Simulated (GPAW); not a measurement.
# Work function of 1T-GeCl2 monolayer at several levels

How far do functional and basis move the work function of 1T-GeCl2 monolayer? Where a layer proves gapped, the work function hangs on where the smearing puts the Fermi level, and the band edges take its place.

Program: GPAW 26.7.0. Level of theory: GPAW, PAW setups; layer in a repeated cell with vacuum, relaxation of atoms and in-plane cell, in the first sound run; inputs show where later runs differ. Results are calculated unless marked as measured.

### 1. The structure

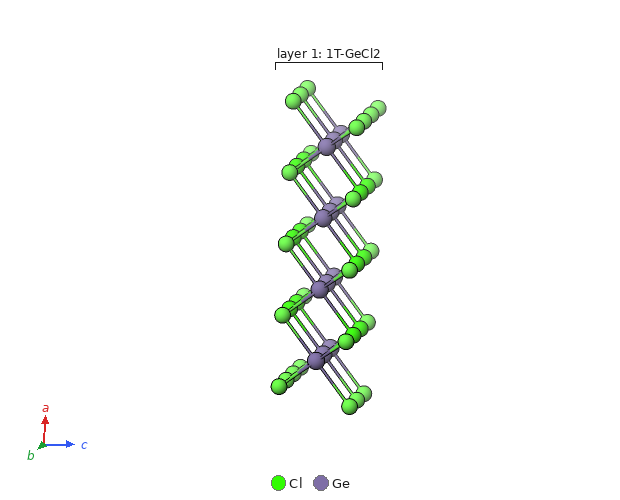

Start, viewed from the side, with the c axis across the page; chlorine green, germanium purple. 3×2×1 cells are drawn. Some periodic images of atoms are drawn too.

The cell holds 3 atoms: 2 Cl and 1 Ge. Its edges and angles: a = 3.039 Å, b = 3.039 Å, c = 18.588 Å, α = 90.0°, β = 90.0°, γ = 120.0°. Vacuum lies along c.

As a file:

```cif
data_structure
_symmetry_space_group_name_H-M 'P 1'
_symmetry_Int_Tables_number 1
_cell_length_a 3.0385
_cell_length_b 3.0385
_cell_length_c 18.5883
_cell_angle_alpha 90.000
_cell_angle_beta 90.000
_cell_angle_gamma 120.000
_cell_volume 148.63
loop_
_atom_site_label
_atom_site_type_symbol
_atom_site_fract_x
_atom_site_fract_y
_atom_site_fract_z
_atom_site_occupancy
Cl1 Cl 0.66667 0.33333 0.43038 1
Ge2 Ge 0.00000 0.00000 0.50000 1
Cl3 Cl 0.33333 0.66667 0.56962 1
```

### 2. Relaxation

The atoms are relaxed first, since the surface dipole, and with it the work function, follows the positions of the outer layers.

Contents of run.py:

```python
import json
import numpy as np
from ase import Atoms
from ase.filters import FrechetCellFilter
from ase.optimize import BFGS
from gpaw import GPAW, PW

slab = Atoms(
    ['Cl', 'Ge', 'Cl'],
    positions=[
        [1.51927, 0.87715, 8.00000],
        [0.00000, 0.00000, 9.29415],
        [-0.00000, 1.75430, 10.58830]],
    cell=[[3.03854, 0.0, 0.0], [-1.51927, 2.63145, 0.0], [0.0, 0.0, 18.5883]],
    pbc=[True, True, True])

slab.calc = GPAW(mode=PW(600), xc='PBE', kpts={'size': (12, 12, 1), 'gamma': True},
                 occupations={'name': 'fermi-dirac', 'width': 0.05}, nbands='200%',
                 convergence={'density': 1e-05}, maxiter=200,
                 symmetry={'tolerance': 1e-3}, txt='slab.txt')
result = {}
# The in-plane cell is free; stress needs a cell that repeats along all three vectors
path = []
opt = BFGS(FrechetCellFilter(slab, mask=[1, 1, 0, 0, 0, 1]), maxstep=0.2)
opt.attach(lambda: path.append((slab.get_potential_energy(), slab.positions.tolist(), slab.get_forces().tolist())))
result['relaxed'] = bool(opt.run(fmax=0.02, steps=45))
result['path'] = path
result['cell'] = slab.cell.tolist()
print('in-plane lattice', slab.cell.cellpar().round(4)[[0, 1, 5]])
energy = slab.get_potential_energy()
fermi = slab.calc.get_fermi_level()
v = slab.calc.get_electrostatic_potential().mean((0, 1)) - fermi
n = slab.calc.get_pseudo_density().mean((0, 1))
L = slab.cell[2, 2]
z = np.arange(len(v)) * L / len(v)
low, high = slab.positions[:, 2].min(), slab.positions[:, 2].max()
below, above = np.interp([low - 5.8, high + 5.8], z, v)
slopes = [np.interp(x, z, np.gradient(v, z)) for x in (low - 5.8, high + 5.8)]
eps = np.array([[slab.calc.get_eigenvalues(k, s) for k in range(len(slab.calc.get_ibz_k_points()))]
                for s in range(slab.calc.get_number_of_spins())]) - fermi
top, bottom = eps[eps < 0].max(), eps[eps > 0].min()
dipole = slab.get_dipole_moment()[2]
print(f'energy {energy:.4f} eV, Fermi level {fermi:.4f} eV, dipole {dipole:.5f} e A')
print(f'potential 5.8 A off the faces, from the Fermi level: lower {below:.4f} eV, upper {above:.4f} eV')
print(f'slope of the potential there: lower {slopes[0]:.5f}, upper {slopes[1]:.5f} eV/A')
print(f'nearest levels on the mesh: {top:.4f} and {bottom:.4f} eV')
print('magnetic moment', round(slab.get_magnetic_moment(), 3))
result.update(energy=energy, fermi=fermi, dipole=dipole, below=below, above=above, slopes=slopes, edges=[top, bottom],
              z=z.tolist(), v=v.tolist(), n=n.tolist(), positions=slab.positions.tolist(),
              forces=slab.get_forces(apply_constraint=False).tolist(), moments=slab.get_magnetic_moments().tolist())
json.dump(result, open('result.json', 'w'))
```

Run with:

```
> OMP_NUM_THREADS=1 OPENBLAS_NUM_THREADS=1 python run.py
```

The log of the run:

```text
Step          Energy          fmax
BFGS:    0       -3.843286        8.736966
BFGS:    1       -6.977189        5.728072
BFGS:    2       -9.562007        2.403065
BFGS:    3      -10.129687        1.090798
BFGS:    4      -10.237553        0.544154
BFGS:    5      -10.262116        0.529796
BFGS:    6      -10.287654        0.612632
BFGS:    7      -10.334962        0.635803
BFGS:    8      -10.393563        0.516236
BFGS:    9      -10.441587        0.255927
BFGS:   10      -10.455861        0.062201
BFGS:   11      -10.456246        0.008553
in-plane lattice [  3.9294   3.9294 120.    ]
energy -10.4562 eV, Fermi level -3.0187 eV, dipole 0.00060 e A
potential 5.8 A off the faces, from the Fermi level: lower 5.7649 eV, upper 5.7649 eV
slope of the potential there: lower -0.00009, upper 0.00009 eV/A
nearest levels on the mesh: -1.2571 and 1.3584 eV
magnetic moment 0.0
```

The job ended after 7.5 min (1 thread of Intel Xeon Platinum 8375C at 2.90GHz (Ice Lake), shared host; peak memory 0.46 GiB).

Numbers from this step:

```
dipole along the normal                    : 5.99e-4 e·Å
levels nearest the Fermi level on the mesh : -1.257, 1.358 eV from the Fermi level
```

Electrostatic potential energy of an electron (without an applied field's), less the Fermi level, planar mean against z:

```tsv
z (Å)	electrostatic potential energy of an electron (without an applied field's), less the Fermi level, planar mean (eV)
0	5.76
1	5.76
2	5.76
3	5.76
4	5.76
5	5.76
6	5.69
7	3.58
8	-9.16
9	-7.67
10	-2.44
11	-6.81
12	5.22
13	5.75
14	5.76
15	5.76
16	5.76
17	5.76
18	5.76
```

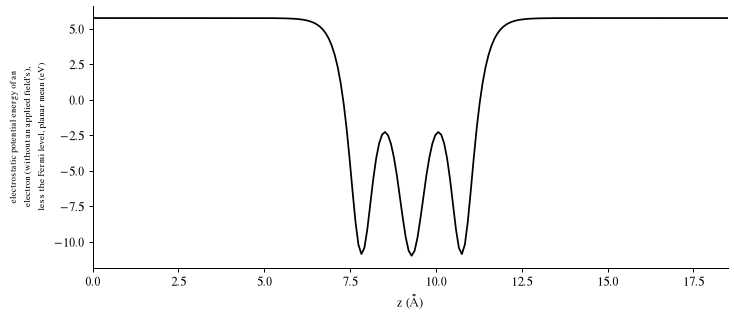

Electrostatic potential energy of an electron (without an applied field's), less the Fermi level, planar mean against z.

Pseudo valence density, planar mean against z:

```tsv
z (Å)	pseudo valence density, planar mean (e/Å³)
4	6.6e-6
5	1.7e-4
6	0.00469
7	0.133
8	0.370
9	0.174
10	0.293
11	0.352
12	0.0355
13	0.00121
14	4.4e-5
15	1.8e-6
```

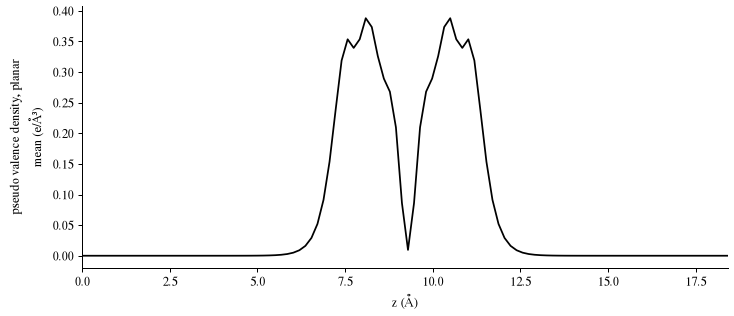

Pseudo valence density, planar mean, plotted against z.

The relaxation lowered the energy of the cell by 6.61 eV (energies extrapolated to zero smearing; the optimiser's log prints free energies). The largest force left on a free atom is 0.0027 eV/Å.

### 3. Plane waves, PBE

With the geometry fixed, the planar mean of the potential gives the vacuum level on each side.

This step: GPAW, PAW setups; slab in vacuum (GPAW 26.7.0).

The cell differs from the one that the last finished run ended in (c 18.588 → 18.941 Å).

Changes to run.py since step 2:

```diff
@@ -3,4 +3,2 @@
 from ase import Atoms
-from ase.filters import FrechetCellFilter
-from ase.optimize import BFGS
 from gpaw import GPAW, PW
@@ -10,21 +8,14 @@
     positions=[
-        [1.51927, 0.87715, 8.00000],
-        [0.00000, 0.00000, 9.29415],
-        [-0.00000, 1.75430, 10.58830]],
-    cell=[[3.03854, 0.0, 0.0], [-1.51927, 2.63145, 0.0], [0.0, 0.0, 18.5883]],
-    pbc=[True, True, True])
+        [1.96468, 1.13431, 8.00000],
+        [0.00000, -0.00000, 9.47068],
+        [-0.00000, 2.26861, 10.94136]],
+    cell=[[3.92935, -0.0, 0.0], [-1.96468, 3.40292, 0.0], [0.0, 0.0, 18.9414]],
+    pbc=[True, True, False])
 
-slab.calc = GPAW(mode=PW(600), xc='PBE', kpts={'size': (12, 12, 1), 'gamma': True},
+slab.calc = GPAW(mode=PW(400), xc='PBE', kpts={'size': (12, 12, 1), 'gamma': True},
                  occupations={'name': 'fermi-dirac', 'width': 0.05}, nbands='200%',
                  convergence={'density': 1e-05}, maxiter=200,
+                 poissonsolver={'dipolelayer': 'xy'},
                  symmetry={'tolerance': 1e-3}, txt='slab.txt')
 result = {}
-# The in-plane cell is free; stress needs a cell that repeats along all three vectors
-path = []
-opt = BFGS(FrechetCellFilter(slab, mask=[1, 1, 0, 0, 0, 1]), maxstep=0.2)
-opt.attach(lambda: path.append((slab.get_potential_energy(), slab.positions.tolist(), slab.get_forces().tolist())))
-result['relaxed'] = bool(opt.run(fmax=0.02, steps=45))
-result['path'] = path
-result['cell'] = slab.cell.tolist()
-print('in-plane lattice', slab.cell.cellpar().round(4)[[0, 1, 5]])
 energy = slab.get_potential_energy()
```

The log of the run:

```text
energy -10.3951 eV, Fermi level -2.6705 eV, dipole 0.00018 e A
potential 5.8 A off the faces, from the Fermi level: lower 5.3628 eV, upper 5.3687 eV
slope of the potential there: lower -0.00011, upper 0.00011 eV/A
nearest levels on the mesh: -1.6570 and 0.9599 eV
magnetic moment 0.0
```

The job ended after 17 s (1 thread; peak memory 0.22 GiB).

Numbers from this step:

* dipole along the normal: 1.78e-4 e·Å
* levels nearest the Fermi level on the mesh: -1.657, 0.9599 eV from the Fermi level
* upper work function: 5.369 eV
* lower work function: 5.363 eV
* upper ionisation energy: 7.026 eV

The electrostatic potential energy of an electron (without an applied field's), less the Fermi level, planar mean by z:

```tsv
z (Å)	electrostatic potential energy of an electron (without an applied field's), less the Fermi level, planar mean (eV)
0	5.37
1	5.36
2	5.36
3	5.36
4	5.36
5	5.36
6	5.32
7	4.15
8	-11.2
9	-5.13
10	-4.29
11	-10.6
12	4.39
13	5.33
14	5.37
15	5.37
16	5.37
17	5.37
18	5.37
```

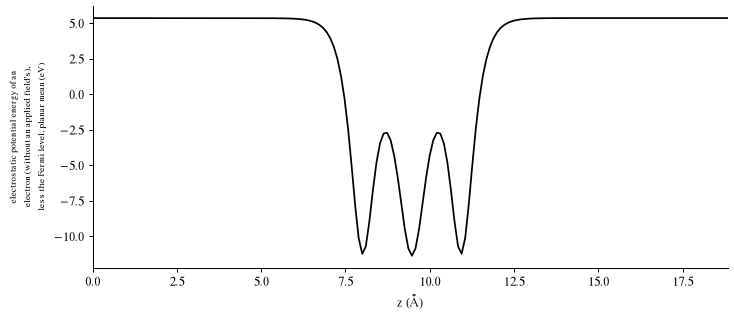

Electrostatic potential energy of an electron (without an applied field's), less the Fermi level, planar mean against z.

Pseudo valence density, planar mean against z:

```tsv
z (Å)	pseudo valence density, planar mean (e/Å³)
4	5.8e-6
6	0.00271
8	0.339
10	0.264
12	0.0620
14	8.0e-5
16	0
```

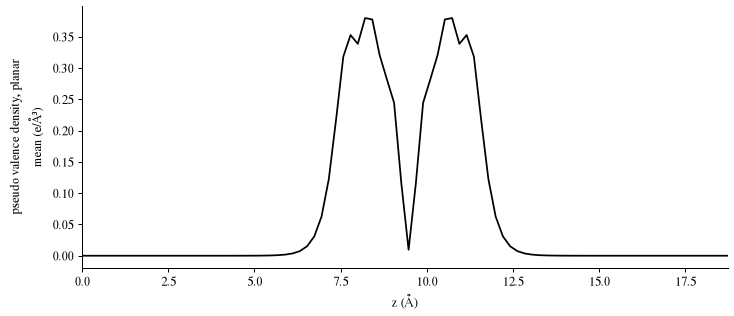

Pseudo valence density, planar mean against z.

The layer is gapped, so the Fermi level lies somewhere inside the gap, set by smearing and numerics, and these work functions are no property of the material; the band edges below the vacuum level are. The potential is flat to 1.1e-4 eV/Å where it is read, so the vacuum is wide enough.

### 4. Self-consistent run: xc = "vdW-DF2"

The same geometry under vdW-DF2, to see how far the functional moves the levels against the vacuum (the van der Waals functionals take revPBE setups).

Changes to run.py since step 3:

```diff
@@ -14,3 +14,3 @@
 
-slab.calc = GPAW(mode=PW(400), xc='PBE', kpts={'size': (12, 12, 1), 'gamma': True},
+slab.calc = GPAW(mode=PW(400), xc='vdW-DF2', kpts={'size': (12, 12, 1), 'gamma': True},
                  occupations={'name': 'fermi-dirac', 'width': 0.05}, nbands='200%',
```

The log of the run:

```text
energy -131.9010 eV, Fermi level -3.1028 eV, dipole 0.00018 e A
potential 5.8 A off the faces, from the Fermi level: lower 5.8723 eV, upper 5.8782 eV
slope of the potential there: lower -0.00013, upper 0.00013 eV/A
nearest levels on the mesh: -1.6577 and 0.9784 eV
magnetic moment 0.0
```

The job ended after 28 s (1 thread; peak memory 0.4 GiB).

Numbers from this step:

```yaml
dipole_along_the_normal: 1.76e-4 e·Å
levels_nearest_the_fermi_level_on_the_mesh: -1.658, 0.9784 eV from the Fermi level
upper_work_function: 5.878 eV
lower_work_function: 5.872 eV
upper_ionisation_energy: 7.536 eV
```

Electrostatic potential energy of an electron (without an applied field's), less the Fermi level, planar mean against z:

```tsv
z (Å)	electrostatic potential energy of an electron (without an applied field's), less the Fermi level, planar mean (eV)
0	5.88
2	5.87
4	5.87
6	5.82
8	-10.9
10	-4.19
12	4.82
14	5.88
16	5.88
18	5.88
```

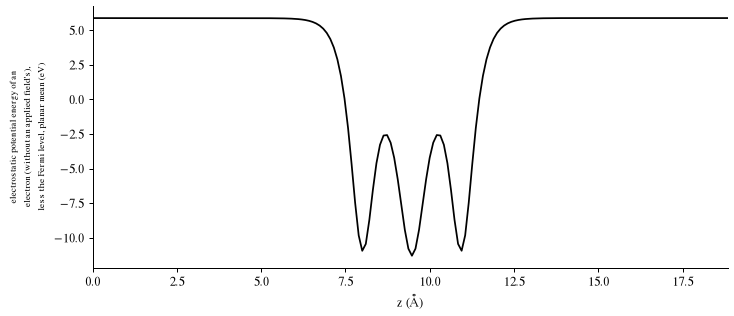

Electrostatic potential energy of an electron (without an applied field's), less the Fermi level, planar mean against z.

The pseudo valence density, planar mean by z:

```tsv
z (Å)	pseudo valence density, planar mean (e/Å³)
4	1.0e-5
6	0.00302
8	0.340
10	0.262
12	0.0625
14	1.0e-4
16	5.9e-7
```

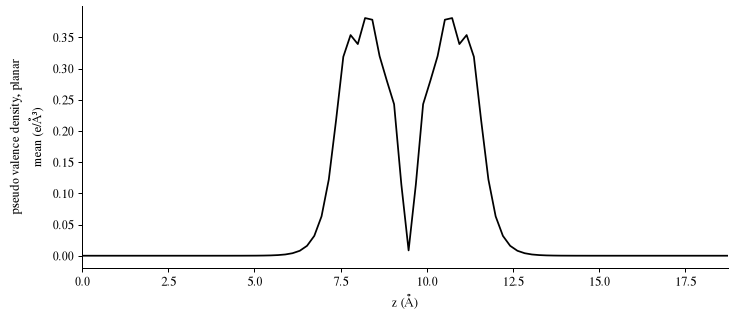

Pseudo valence density, planar mean, plotted against z.

Force by atom:

```tsv
atom	x (eV/Å)	y (eV/Å)	z (eV/Å)	size
Cl1	0.000	0.000	-0.478	0.478
Ge2	0.000	0.000	0.000	0.000
Cl3	0.000	0.000	0.478	0.478
```

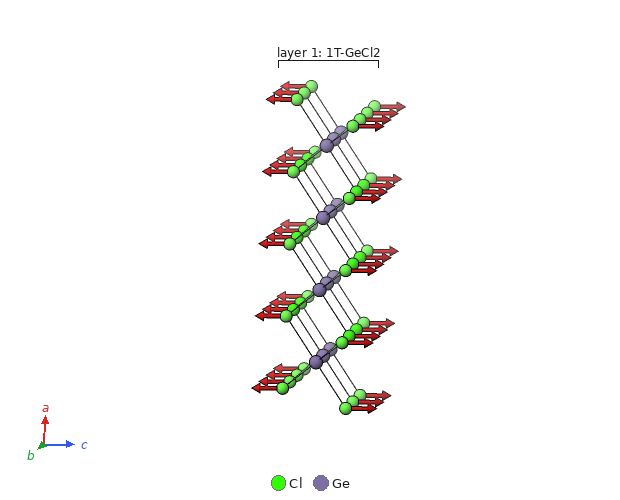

Force as arrows, the longest 0.478 eV/Å. 3×2×1 cells are drawn. Some periodic images of atoms are drawn too.

The highest filled level lies 1.66 eV under the Fermi level, so the ionisation energy from the upper face is 5.878 + 1.66 = 7.536 eV, against 7.026 eV in the base run.

### 5. OptPBE vdW: xc = "optPBE-vdW"

The same geometry under optPBE-vdW, to see how far the functional moves the levels against the vacuum (the van der Waals functionals take revPBE setups).

Changes to run.py since step 4:

```diff
@@ -14,3 +14,3 @@
 
-slab.calc = GPAW(mode=PW(400), xc='vdW-DF2', kpts={'size': (12, 12, 1), 'gamma': True},
+slab.calc = GPAW(mode=PW(400), xc='optPBE-vdW', kpts={'size': (12, 12, 1), 'gamma': True},
                  occupations={'name': 'fermi-dirac', 'width': 0.05}, nbands='200%',
```

The log of the run:

```text
energy -33.1292 eV, Fermi level -2.8014 eV, dipole 0.00018 e A
potential 5.8 A off the faces, from the Fermi level: lower 5.5351 eV, upper 5.5410 eV
slope of the potential there: lower -0.00011, upper 0.00011 eV/A
nearest levels on the mesh: -1.7248 and 0.9636 eV
magnetic moment 0.0
```

Wall time 26 s (1 thread); peak memory 0.4 GiB.

Numbers from this step:

```yaml
levels_nearest_the_fermi_level_on_the_mesh: -1.725, 0.9636 eV from the Fermi level
upper_work_function: 5.541 eV
lower_work_function: 5.535 eV
upper_ionisation_energy: 7.266 eV
```

The highest filled level lies 1.72 eV under the Fermi level, so the ionisation energy from the upper face is 5.541 + 1.72 = 7.266 eV, against 7.026 eV in the base run.

### 6. Self-consistent run: xc = "revPBE"

The same geometry under revPBE, to see how far the functional moves the levels against the vacuum.

Changes to run.py since step 5:

```diff
@@ -14,3 +14,3 @@
 
-slab.calc = GPAW(mode=PW(400), xc='optPBE-vdW', kpts={'size': (12, 12, 1), 'gamma': True},
+slab.calc = GPAW(mode=PW(400), xc='revPBE', kpts={'size': (12, 12, 1), 'gamma': True},
                  occupations={'name': 'fermi-dirac', 'width': 0.05}, nbands='200%',
```

The log of the run:

```text
energy -9.7218 eV, Fermi level -2.5146 eV, dipole 0.00018 e A
potential 5.8 A off the faces, from the Fermi level: lower 5.2052 eV, upper 5.2110 eV
slope of the potential there: lower -0.00011, upper 0.00011 eV/A
nearest levels on the mesh: -1.7179 and 0.9753 eV
magnetic moment 0.0
```

Run time: 17 s. Hardware: 1 thread; peak memory 0.22 GiB.

This step gave:

```yaml
levels_nearest_the_fermi_level_on_the_mesh: -1.718, 0.9753 eV from the Fermi level
upper_work_function: 5.211 eV
lower_work_function: 5.205 eV
upper_ionisation_energy: 6.929 eV
```

Table of electrostatic potential energy of an electron (without an applied field's), less the Fermi level, planar mean by z:

```tsv
z (Å)	electrostatic potential energy of an electron (without an applied field's), less the Fermi level, planar mean (eV)
0	5.21
2	5.21
4	5.20
6	5.16
8	-11.4
10	-4.45
12	4.24
14	5.21
16	5.21
18	5.21
```

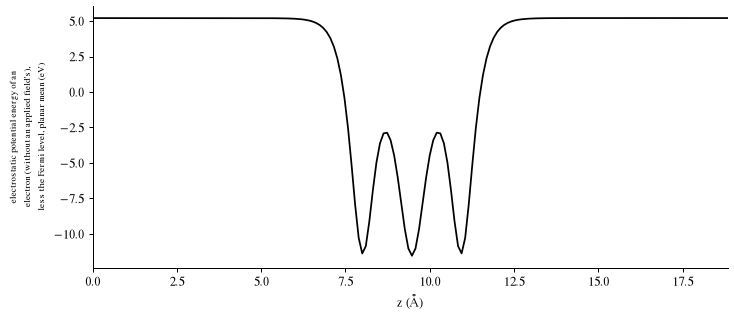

Electrostatic potential energy of an electron (without an applied field's), less the Fermi level, planar mean against z.

The highest filled level lies 1.72 eV under the Fermi level, so the ionisation energy from the upper face is 5.211 + 1.72 = 6.929 eV, against 7.026 eV in the base run.

### 7. Self-consistent run: xc = "LDA"

The same geometry under LDA, to see how far the functional moves the levels against the vacuum.

Changes to run.py since step 6:

```diff
@@ -14,3 +14,3 @@
 
-slab.calc = GPAW(mode=PW(400), xc='revPBE', kpts={'size': (12, 12, 1), 'gamma': True},
+slab.calc = GPAW(mode=PW(400), xc='LDA', kpts={'size': (12, 12, 1), 'gamma': True},
                  occupations={'name': 'fermi-dirac', 'width': 0.05}, nbands='200%',
```

The log of the run:

```text
energy -11.7357 eV, Fermi level -3.0590 eV, dipole 0.00018 e A
potential 5.8 A off the faces, from the Fermi level: lower 5.7387 eV, upper 5.7446 eV
slope of the potential there: lower -0.00011, upper 0.00011 eV/A
nearest levels on the mesh: -1.5114 and 0.9400 eV
magnetic moment 0.0
```

Elapsed: 16 s, on 1 thread; peak memory 0.2 GiB.

Numbers from this step:

* dipole along the normal: 1.85e-4 e·Å
* levels nearest the Fermi level on the mesh: -1.511, 0.9400 eV from the Fermi level
* upper work function: 5.745 eV
* lower work function: 5.739 eV
* upper ionisation energy: 7.256 eV

The highest filled level lies 1.51 eV under the Fermi level, so the ionisation energy from the upper face is 5.745 + 1.51 = 7.256 eV, against 7.026 eV in the base run.

### 8. Self-consistent run: xc = "RPBE"

The same geometry under RPBE, to see how far the functional moves the levels against the vacuum.

Changes to run.py since step 7:

```diff
@@ -14,3 +14,3 @@
 
-slab.calc = GPAW(mode=PW(400), xc='LDA', kpts={'size': (12, 12, 1), 'gamma': True},
+slab.calc = GPAW(mode=PW(400), xc='RPBE', kpts={'size': (12, 12, 1), 'gamma': True},
                  occupations={'name': 'fermi-dirac', 'width': 0.05}, nbands='200%',
```

The log of the run:

```text
energy -9.6731 eV, Fermi level -2.5057 eV, dipole 0.00018 e A
potential 5.8 A off the faces, from the Fermi level: lower 5.2056 eV, upper 5.2114 eV
slope of the potential there: lower -0.00011, upper 0.00011 eV/A
nearest levels on the mesh: -1.7237 and 0.9890 eV
magnetic moment 0.0
```

The job ended after 18 s (1 thread; peak memory 0.22 GiB).

This step gave:

```
dipole along the normal                    : 1.76e-4 e·Å
levels nearest the Fermi level on the mesh : -1.724, 0.9890 eV from the Fermi level
upper work function                        : 5.211 eV
lower work function                        : 5.206 eV
upper ionisation energy                    : 6.935 eV
```

The electrostatic potential energy of an electron (without an applied field's), less the Fermi level, planar mean by z:

```tsv
z (Å)	electrostatic potential energy of an electron (without an applied field's), less the Fermi level, planar mean (eV)
0	5.21
2	5.21
4	5.21
6	5.16
8	-11.4
10	-4.49
12	4.22
14	5.21
16	5.21
18	5.21
```

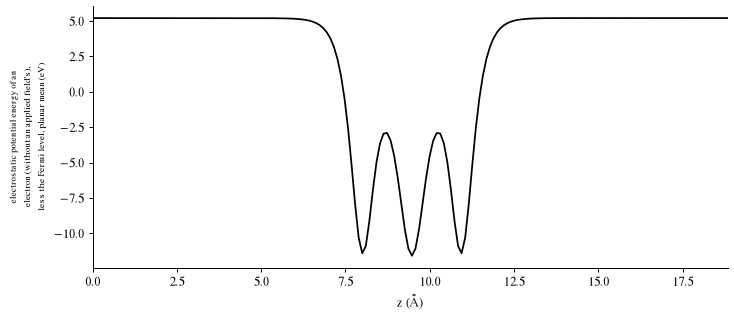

Electrostatic potential energy of an electron (without an applied field's), less the Fermi level, planar mean, plotted against z.

The highest filled level lies 1.72 eV under the Fermi level, so the ionisation energy from the upper face is 5.211 + 1.72 = 6.935 eV, against 7.026 eV in the base run.

(Continued in part 2 of 2.)

[Logs are printed without paths, hosts, clocks, repeated set-up lines and the standing remarks that a program may print on its own settings, such as how far it seeks lower states.]

[Hosts, paths, dates, database ids (printed as entryN), source tags and the programs' standing remarks are cut or masked in the printed files.]
